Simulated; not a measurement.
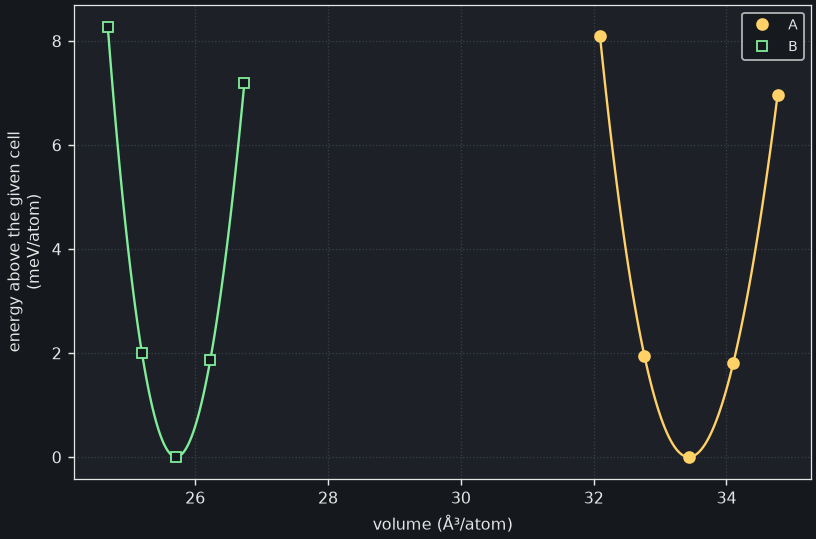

The figure compares two calculations of the energy against volume, each curve from its own zero. The first is for TePb, space group Fm-3m (No. 225) (cell built by us, not taken from a database).

The cell holds 2 atoms.

How it was computed, with an electronic-structure code: plane-wave density functional theory, PAW datasets, Gaussian smearing 0.05 eV: equation of state, the given cell scaled in volume with shape and atoms relaxed at each volume (as far as symmetry leaves them free); third-order Birch-Murnaghan fit. Level: PBEsol, no spin polarisation.

| setting | value |
| --- | --- |
| PAW set | soft_2 |
| wave cutoff | 420 eV |
| k mesh | 8×8×8 |

In the second, Te is replaced by S on all its sites, which gives PbS in the same structure. The second calculation uses k mesh 10×10×10.

Q: Which of A and B is the second calculation, and what did the change do?

A: B. The equilibrium volume falls from 33.43 to 25.71 Å³/atom (−23 %) and the bulk modulus rises from 44.9 to 60.0 GPa (+34 %).

V0 and the bulk modulus come from third-order Birch–Murnaghan fits.

Time and hardware: 10 of the runs behind this (PBEsol single point; inputs of 2 atoms) needed 1.2 to 3.5 s of wall time each (median 1.3 s), on 4 threads (processor not recorded). The program was a development build.
